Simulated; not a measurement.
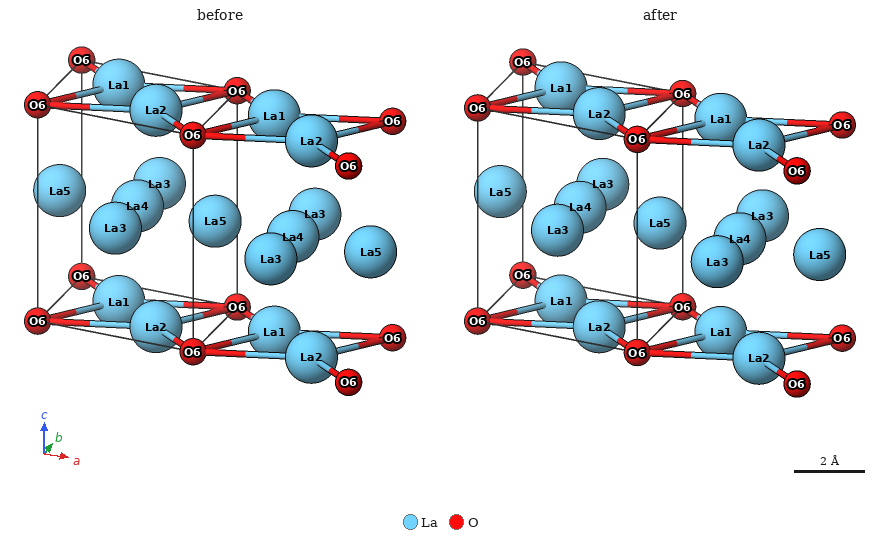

The structure of solid La5O (a generated structure, set up in P6/mmm) before (left) and after (right) a relaxation, at one scale.

The picture is a ball-and-stick view of the cell of the calculation, repeated 2 × 1 × 1 with one cell outlined, seen slightly off an axis.

Level of theory: DFT PBE, scalar-relativistic, plane waves, PAW.

Input file:
```yaml
crystal:
  lattice:
    - [5.9928354234, 0.0, 0.0]
    - [-2.9964177117, 5.1899477174, 0.0]
    - [0.0, 0.0, 6.3381715704]
  atoms:
    - { symbol: La, position: [0.3333333333, 0.6666666667, 0.0] }
    - { symbol: La, position: [0.6666666667, 0.3333333333, 0.0] }
    - { symbol: La, position: [0.5, 0.0, 0.5] }
    - { symbol: La, position: [0.5, 0.5, 0.5] }
    - { symbol: La, position: [0.0, 0.5, 0.5] }
    - { symbol: O, position: [0.0, 0.0, 0.0] }
basis:
  ecutwfc: 420
kpoints:
  mp_grid: { grid: [6, 6, 6] }
hamiltonian:
  xc: pbe
scf:
  occupations: { method: gaussian, width: 0.1 }
output:
  forces: true
  stress: true
  eigenvalues: true
  write_density: true
  write_potential: true
  elf: true
  volumetric_format: npy
relax:
  adjacent_minimum: "off"
  f_tol: 0.01
  max_steps: 80
  cell: { stress_tol: 0.05 }
```

Launched with:
```bash
dft run input.yaml --threads 1 --pin off --max-ram 2560MiB --backend cpu --events-out ev --progress --plain --runs-dir out
```

What changed between the two?

After 4 accepted moves (5 points after the start) the energy has fallen by 7.8 meV per atom. All forces vanish by symmetry, so only the cell relaxes. The pressure goes from 1.02 to 0.03 GPa. At 1 point the geometry stayed and the basis and grid were re-selected for the new cell (energy shift of 0.7 meV per atom at most each time). No atom moves by more than 0.005 Å relative to the cell. Cell: a = b 5.993 → 6.157 Å (+2.7 %), c 6.338 → 6.245 Å (−1.5 %). Volume +4.0 %. Some distances before and after: La1–O6 3.460 → 3.555 Å, La1–La2 3.460 → 3.555 Å, La3–La4 2.996 → 3.078 Å, La1–La3 3.611 → 3.593 Å. The space group stays P6/mmm (No. 191). The run took 4.1 min on 1 thread of Intel(R) Xeon(R) Processor @ 2.50GHz (Skylake/Cascade Lake), on a shared host, peak memory 0.57 GiB.

Limits of the set-up: without a dispersion correction the spacing of layers or molecules that only dispersion holds together is unreliable.
